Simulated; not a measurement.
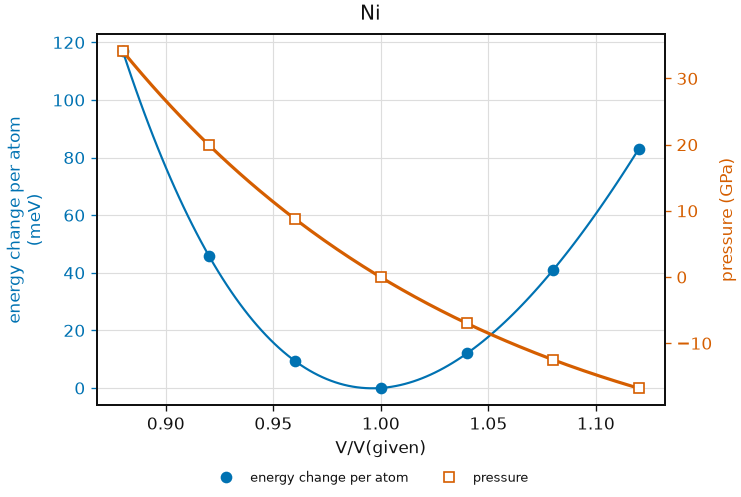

The picture above shows the energy change per atom and pressure against V/V(given) for Ni, space group Im-3m (No. 229).

Cell as given: a = 2.421 Å, b = 2.421 Å, c = 2.421 Å, α = 109.47°, β = 109.47°, γ = 109.47°; 1 atom.

Computed with an electronic-structure code: plane-wave DFT, scalar-relativistic PAW made under PBE with cores redone for the functional, no dispersion; the given relaxed cell is scaled uniformly, energy at zero smearing counts from the unscaled cell, pressure at the given Fermi-Dirac smearing is positive in compression. Level: PBE, no spin polarisation.

wave cutoff 420 eV; smearing width 0.1 eV; k mesh 26×26×26.

V(given) is 10.93 Å³/atom.

How stiff is the solid, and where is its volume at rest?

A third-order Birch–Murnaghan fit gives V0 = 10.88 Å³/atom, B0 = 199 GPa and B′ = 4.9.

How does the pressure vary with V/V(given)?

It falls from 34.11 GPa at V/V(given) 0.88 to −16.81 GPa at 1.12, and changes sign near 1.00.

Keep in mind: held non-magnetic: a magnetic state may lie lower.

The computed values:

| V/V(given) | energy change per atom (meV) | pressure (GPa) |
| --- | --- | --- |
| 0.88 | 117 | 34.11 |
| 0.92 | 46 | 19.96 |
| 0.96 | 9 | 8.79 |
| 1.00 | 0 | −0.04 |
| 1.04 | 12 | −7.00 |
| 1.08 | 41 | −12.49 |
| 1.12 | 83 | −16.81 |

Time and hardware: 7 timed runs behind this (PBE equation of state) took 9 to 13 s of wall time each (median 11 s), on one thread (processor not recorded). The program was a development build.
